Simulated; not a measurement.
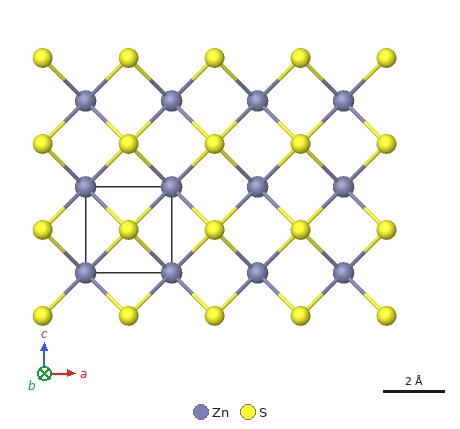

Starting structure of a crystal of ZnS (built on the CsCl type). A ball-and-stick model of the cell of the calculation, repeated 3 × 1 × 2 with one cell outlined, seen along the b axis.

All numbers below come from an electronic-structure code, DFT, PBE, plane waves, PAW.

The input:
```yaml
crystal:
  lattice:
    - [2.8527096194, 0.0, 0.0]
    - [0.0, 2.8527096194, 0.0]
    - [0.0, 0.0, 2.8527096194]
  atoms:
    - { symbol: Zn, position: [0.0, 0.0, 0.0] }
    - { symbol: S, position: [0.5, 0.5, 0.5] }
kpoints:
  mp_grid: { grid: [8, 8, 8] }
hamiltonian:
  xc: pbe
scf:
  occupations: { method: fermi_dirac, width: 0.02 }
relax:
  f_tol: 0.005
  cell: {}
```

Launched with:
```bash
dft run input.yaml --threads 2 --pin off --max-ram 2211MiB --backend cpu --events-out ev --progress --plain --runs-dir out
```

Question: Where does the relaxation end?

Answer: The atoms keep their places relative to the cell (all moves are under 0.005 Å). Cell: a = b = c 2.853 → 3.194 Å (+12.0 %). Volume +40.3 %. Among the contacts that change: S2–S2 2.853 → 3.194 Å, Zn1–S2 2.471 → 2.766 Å. The space group stays Pm-3m (No. 221). Over 6 accepted moves (8 points after the start) the energy falls by 1.159 eV per cell of the calculation. All forces vanish by symmetry, so only the cell relaxes. Pressure: 53.62 GPa at the start and 0.00 GPa at the end. The SCF was repeated twice at an unchanged geometry on a basis and grid sized afresh for the cell, which shifted the energy by 16.0 meV per cell of the calculation at most. Cost: 6.9 s on 2 threads of Arm Neoverse N1 (shared host), peak memory 0.3 GiB.

The structure at the end:

```
CELL_PARAMETERS angstrom
3.19370 0.00000 0.00000
0.00000 3.19370 0.00000
0.00000 0.00000 3.19370
ATOMIC_POSITIONS crystal
Zn 0.00000 0.00000 0.00000
S 0.50000 0.50000 0.50000
```

The end point in the same view:

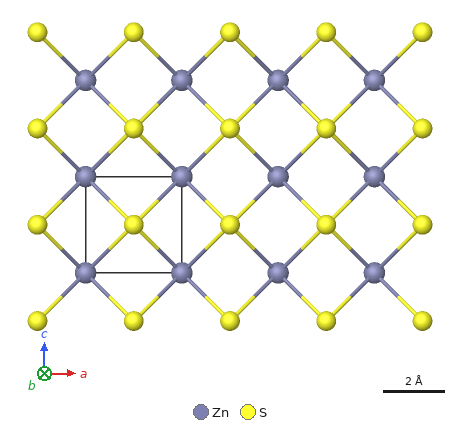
